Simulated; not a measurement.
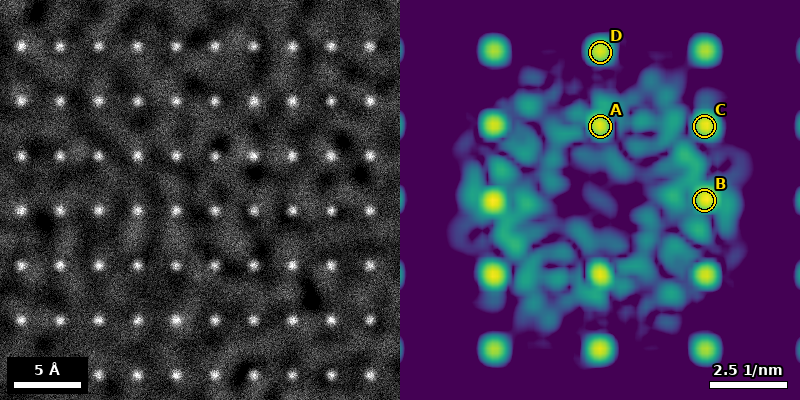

Dark-field STEM-like image of ThB$_{6}$ (Pm-3m, No. 221) along [110]. The image is simulated as a sum over atoms of Z^1.7, blurred by a 0.58 Å probe (no channelling). The display is stretched by a gamma of 0.8; percentages refer to the linear signal. Shot noise and the speckle of an amorphous layer were added. Atomic positions: coordinates from a relaxation in a fixed cell with DFT PBE, spin-orbit coupling, plane waves, PAW.

The right panel is the modulus of the image's Fourier transform on a logarithmic scale.

a = 4.109 Å, b = 4.109 Å, c = 4.109 Å, α = 90.00°, β = 90.00°, γ = 90.00°

Question: Index the marked spots and give their plane spacings (the zone axis points at the viewer; indices equivalent by symmetry, or all signs reversed, are as good).

Answer: A: (0 0 -1), d = 4.11 Å; B: (1 -1 0), d = 2.91 Å; C: (1 -1 -1), d = 2.37 Å; D: (0 0 -2), d = 2.05 Å. A and B enclose 90°, and every spot obeys the zone law hu + kv + lw = 0 for [110].

The PBE relaxation with spin-orbit coupling behind this (7 atoms in its input) needed 9.2 s on 8 threads (processor not recorded). The program was a development build.
